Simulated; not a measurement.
# GaCuSe₂: one change and its effect

System: GaCuSe₂ (R3m, 4 atoms in the cell).
Method of the first run: DFT, r2SCAN, plane waves, PAW, no spin polarisation.

The structure was built on a prototype by a generator; it need not be a known phase. The geometry comes from this level: r2SCAN (a point of a series of strains). Text and figures count atoms from 1; the logs count them from 0 in places.

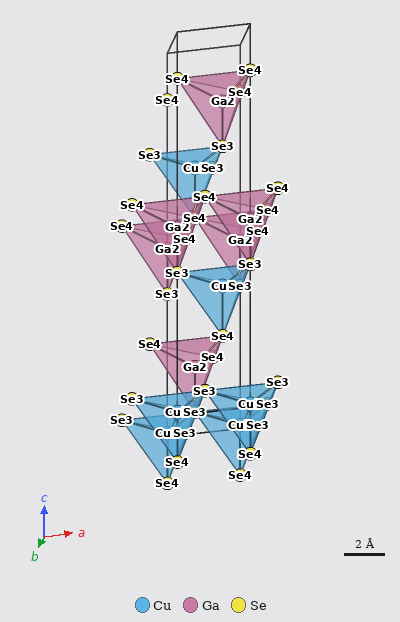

**Figure 1.** The structure as given in the input (polyhedral view of the cell 3 times as large as that of the calculation, set on its symmetry axes, seen at an oblique angle; polyhedra are completed across the faces of the cell; atoms are numbered from 1 in the order of the input).

### Input, the first run
```yaml
crystal:
  lattice:
    - [1.9929229826, 1.1506146205, 6.7010975252]
    - [-1.9929229826, 1.1506146205, 6.7010975252]
    - [0.0, -2.3012292409, 6.7010975252]
  atoms:
    - { symbol: Cu, position: [1.008941039, 0.008941039, 0.008941039] }
    - { symbol: Ga, position: [0.4902669492, 0.4902669492, 0.4902669492] }
    - { symbol: Se, position: [0.3723532509, 0.3723532509, 0.3723532509] }
    - { symbol: Se, position: [0.8784387609, 0.8784387609, 0.8784387609] }
kpoints:
  mp_grid: { grid: [8, 8, 8] }
  band_path:
    path:
      - [0.0, 0.0, 0.0]
      - [-0.5, -0.5, -0.5]
      - [-0.5, -0.1881223805, -0.8118776195]
      - [-0.1881223805, 0.1881223805, -0.5]
      - [0.0, 0.0, -0.5]
      - [0.0, 0.3440611902, -0.3440611902]
      - [-0.3440611902, 0.0, -0.6559388098]
      - [-0.5, 0.0, -0.5]
      - [0.0, 0.068812238, -0.068812238]
    npoints: 1
hamiltonian:
  xc: r2scan
scf:
  occupations: { method: fermi_dirac, width: 0.02 }
  n_extra_bands: 5
output:
  forces: true
  stress: true
  eigenvalues: true
```

Hardware: 4 threads of an Arm (aarch64) CPU, shared host.

### Output, shortened to warnings, some set-up lines, iterations and results (the first run)
```
Basis set: ecut = 500 eV, 2353 PW (Γ), FFT grids on a1−a3, a2−a3, a3, exchange–correlation on 120×120×216 points (64 copies of the dense FFT grid, shifted against one another)
Symmetry: 6 space group operations
k-points: 65 of 512 (time reversal used)
Initial density: superposition of atomic densities (neutral atoms: chi_scale 0, normalization atom), corrected by the library's trained network
[...]
SCF iter   1: F=—  HF=-21379.772359 eV  |F-HF|=—  |Δ(HF+E_count)|=         —  Δρ=2.65e-2  dr2=5.45e-1  dr2_τ=7.35e-3  ethr=1.77e-3  ⟨swp⟩=6.0  Hψ=8654  notcnv=0
SCF iter   2: F=—  HF=-21379.755357 eV  |F-HF|=—  |Δ(HF+E_count)|=   1.70e-2  Δρ=1.57e-2  dr2=1.27e-1  dr2_τ=2.44e-3  ethr=8.52e-4  ⟨swp⟩=2.0  Hψ=5273  notcnv=0  defer=56
SCF iter   3: F=—  HF=-21379.706519 eV  |F-HF|=—  |Δ(HF+E_count)|=   4.88e-2  Δρ=9.41e-3  dr2=7.47e-2  dr2_τ=3.06e-4  ethr=1.98e-4  ⟨swp⟩=2.1  Hψ=4706  notcnv=0  defer=56
SCF iter   4: F=—  HF=-21379.697610 eV  |F-HF|=—  |Δ(HF+E_count)|=   8.91e-3  Δρ=2.65e-3  dr2=4.37e-3  dr2_τ=8.33e-5  ethr=1.17e-4  ⟨swp⟩=2.3  Hψ=3447  notcnv=0  defer=49
SCF iter   5: F=—  HF=-21379.696089 eV  |F-HF|=—  |Δ(HF+E_count)|=   1.52e-3  Δρ=6.94e-4  dr2=4.51e-4  dr2_τ=2.58e-6  ethr=6.83e-6  ⟨swp⟩=2.0  Hψ=3803  notcnv=0  defer=49
SCF iter   6: F=—  HF=-21379.696240 eV  |F-HF|=—  |Δ(HF+E_count)|=   1.51e-4  Δρ=2.91e-4  dr2=1.19e-4  dr2_τ=1.64e-6  ethr=7.04e-7  ⟨swp⟩=2.0  Hψ=3539  notcnv=0  defer=49
SCF iter   7: F=—  HF=-21379.696237 eV  |F-HF|=—  |Δ(HF+E_count)|=   2.89e-6  Δρ=2.38e-4  dr2=9.84e-5  dr2_τ=2.51e-7  ethr=1.85e-7  ⟨swp⟩=3.0  Hψ=4469  notcnv=0  defer=49
SCF iter   8: F=—  HF=-21379.696224 eV  |F-HF|=—  |Δ(HF+E_count)|=   1.37e-5  Δρ=3.42e-5  dr2=4.53e-6  dr2_τ=3.07e-8  ethr=1.54e-7  ⟨swp⟩=2.1  Hψ=2886  notcnv=0  defer=49
SCF iter   9: F=—  HF=-21379.696223 eV  |F-HF|=—  |Δ(HF+E_count)|=   5.12e-7  Δρ=3.56e-5  dr2=1.75e-6  dr2_τ=9.89e-9  ethr=7.08e-9  ⟨swp⟩=2.0  Hψ=3524  notcnv=0  defer=49
SCF iter  10: F=-21379.696223 eV  HF=-21379.696223 eV  |F-HF|=4.52e-8  |Δ(HF+E_count)|=   2.43e-7  Δρ=6.23e-6  dr2=4.75e-8  dr2_τ=5.19e-10  ethr=1.56e-10  ⟨swp⟩=6.7  Hψ=10197 …
SCF 1 converged in 10 iterations: F = -21379.696223 eV  dr2 = 4.75e-8
NSCF: frozen V_eff on 9 k-points
SCF converged after 10 iterations
Free energy (F): -21379.696223 eV
Harris-Foulkes:  -21379.696223 eV  (|F-HF|=4.52e-8)
Internal energy: -21379.695216 eV  (E = F + TS)
E sigma→0 (E₀):  -21379.695719 eV
Entropy (-TS):   -0.001007 eV (-0.252 meV/atom)
Fermi energy:    8.517164 eV
--- Per-component energies (eV) ---
  E_band       = -1410.435658
  E_kinetic    = 650.039714
  E_local      = -12829.336882  (includes V_loc(G=0)·N_el)
  E_nonlocal   = -356.635849
  E_hartree    = 6007.995044
  E_xc         = -339.735153
  E_vxc        = -391.180390  (∫ρ·V_xc dr)
  E_paw        = -7542.456753  (= ΣΔE_a)
  E_vpaw       = -521.420091  (= ΣTr[D̂ρ^β])
  E_aug_tail   = -0.000318  (compensation charges beyond the density's cutoff)
  E_vtau       = 22.092041  (kinetic-family band-sum trace: ∫τ·v_τ [+ j·A + Jᵃ·Aᵃ] dr)
  E_ewald      = -6965.081301
  E_core_change = -4.483718  (= ΣΔE_core)
  E_smearing   = -0.001007  (= −TS)
  E_closure    = 0.000000  (closes the sum)
  Σ components = -21379.696223   (vs F -21379.696223, Δ=0.00e0)
--- Forces (eV/Å), atoms counted from 1 ---
  atom   1  Cu    -0.00000000    -0.00000000    -0.00257509
  atom   2  Ga     0.00000000     0.00000000     0.00333439
  atom   3  Se     0.00000000     0.00000000     0.00090776
  atom   4  Se    -0.00000000    -0.00000000    -0.00155739
  max |Σ_I F_I| component: 1.10e-4 eV/Å
--- Stress (GPa, compression-positive) ---
       -1.229319       0.000000       0.000000
        0.000000      -1.229319      -0.000000
        0.000000      -0.000000      -4.370262
  P = ⅓ Tr σ = -2.2763 GPa (-22.763 kbar)
```

For the second run the input was changed thus:
```diff
-  xc: r2scan
+  xc: pbe
```

Predict how the results change.

The total energies belong to different methods, so their difference says nothing on which is more stable or more accurate. The pressure goes from −2.28 to 0.11 GPa. The largest force goes from 0.003 to 0.262 eV/Å. The functional changes from r2SCAN to PBE. The SCF takes 8 iterations against 10. The default cutoff goes from 500 to 420 eV with the change. The plane waves at Γ go from 2353 to 1811.

### Output, shortened to warnings, some set-up lines, iterations and results (the second run)
```
Basis set: ecut = 420 eV, 1811 PW (Γ), FFT grids on a1−a3, a2−a3, a3, exchange–correlation on 54×54×96 points (8 copies of the dense FFT grid, shifted against one another)
Symmetry: 6 space group operations
k-points: 65 of 512 (time reversal used)
Initial density: superposition of atomic densities (neutral atoms: chi_scale 0, normalization atom), corrected by the library's trained network
[...]
SCF iter   1: F=—  HF=-21347.998875 eV  |F-HF|=—  |Δ(HF+E_count)|=         —  Δρ=6.25e-3  dr2=7.19e-2  ethr=1.77e-3  ⟨swp⟩=6.0  Hψ=8691  notcnv=0
SCF iter   2: F=—  HF=-21347.995171 eV  |F-HF|=—  |Δ(HF+E_count)|=   3.70e-3  Δρ=7.22e-3  dr2=5.85e-2  ethr=1.12e-4  ⟨swp⟩=3.0  Hψ=3847  notcnv=0  defer=48
SCF iter   3: F=—  HF=-21347.988082 eV  |F-HF|=—  |Δ(HF+E_count)|=   7.09e-3  Δρ=2.09e-3  dr2=2.80e-3  ethr=9.14e-5  ⟨swp⟩=2.0  Hψ=3140  notcnv=0  defer=48
SCF iter   4: F=—  HF=-21347.987613 eV  |F-HF|=—  |Δ(HF+E_count)|=   4.69e-4  Δρ=2.50e-4  dr2=7.14e-5  ethr=4.38e-6  ⟨swp⟩=2.1  Hψ=3219  notcnv=0  defer=44
SCF iter   5: F=—  HF=-21347.987617 eV  |F-HF|=—  |Δ(HF+E_count)|=   3.79e-6  Δρ=9.12e-5  dr2=1.05e-5  ethr=1.12e-7  ⟨swp⟩=2.0  Hψ=3905  notcnv=0  defer=44
SCF iter   6: F=—  HF=-21347.987616 eV  |F-HF|=—  |Δ(HF+E_count)|=   6.91e-7  Δρ=3.92e-5  dr2=1.62e-6  ethr=1.65e-8  ⟨swp⟩=2.0  Hψ=3539  notcnv=0  defer=44
SCF iter   7: F=—  HF=-21347.987616 eV  |F-HF|=—  |Δ(HF+E_count)|=   1.52e-7  Δρ=1.98e-5  dr2=2.95e-7  ethr=2.52e-9  ⟨swp⟩=2.0  Hψ=3744  notcnv=0  defer=44
SCF iter   8: F=-21347.987616 eV  HF=-21347.987616 eV  |F-HF|=5.33e-9  |Δ(HF+E_count)|=   2.44e-8  Δρ=2.94e-6  dr2=6.66e-9  ethr=1.56e-10  ⟨swp⟩=6.9  Hψ=9640  notcnv=0
SCF 1 converged in 8 iterations: F = -21347.987616 eV  dr2 = 6.66e-9
NSCF: frozen V_eff on 9 k-points
SCF converged after 8 iterations
Free energy (F): -21347.987616 eV
Harris-Foulkes:  -21347.987616 eV  (|F-HF|=5.33e-9)
Internal energy: -21347.986157 eV  (E = F + TS)
E sigma→0 (E₀):  -21347.986887 eV
Entropy (-TS):   -0.001459 eV (-0.365 meV/atom)
Fermi energy:    8.568980 eV
--- Per-component energies (eV) ---
  E_band       = -1351.353364
  E_kinetic    = 651.023091
  E_local      = -12810.366507  (includes V_loc(G=0)·N_el)
  E_nonlocal   = -367.447306
  E_hartree    = 5991.208553
  E_xc         = -364.824768
  E_vxc        = -366.912017  (∫ρ·V_xc dr)
  E_paw        = -7482.496903  (= ΣΔE_a)
  E_vpaw       = -440.060097  (= ΣTr[D̂ρ^β])
  E_aug_tail   = -0.001017  (compensation charges beyond the density's cutoff)
  E_ewald      = -6965.081301
  E_smearing   = -0.001459  (= −TS)
  E_closure    = 0.000000  (closes the sum)
  Σ components = -21347.987616   (vs F -21347.987616, Δ=0.00e0)
--- Forces (eV/Å), atoms counted from 1 ---
  atom   1  Cu    -0.00000000    -0.00000000    -0.03283311
  atom   2  Ga     0.00000000     0.00000000     0.14794963
  atom   3  Se     0.00000000    -0.00000000    -0.26223938
  atom   4  Se    -0.00000000     0.00000000     0.14709623
  max |Σ_I F_I| component: 2.66e-5 eV/Å
--- Stress (GPa, compression-positive) ---
        0.965619       0.000000       0.000000
        0.000000       0.965619      -0.000000
        0.000000      -0.000000      -1.586958
  P = ⅓ Tr σ = 0.1148 GPa (1.148 kbar)
```

### The two runs side by side

| quantity | the first run | the second run |
| --- | --- | --- |
| outcome | converged | converged |
| free energy per atom (eV) | −5344.9241 | −5336.9969 |
| gap on the mesh (eV) | 0.00 | 0.00 |
| pressure (GPa) | −2.28 | 0.11 |
| largest force (eV/Å) | 0.003 | 0.262 |
| SCF iterations | 10 | 8 |
| irreducible k-points | 65 | 65 |
| plane waves at Γ | 2353 | 1811 |
| wall time (shared host) | 19 s | 6.8 s |
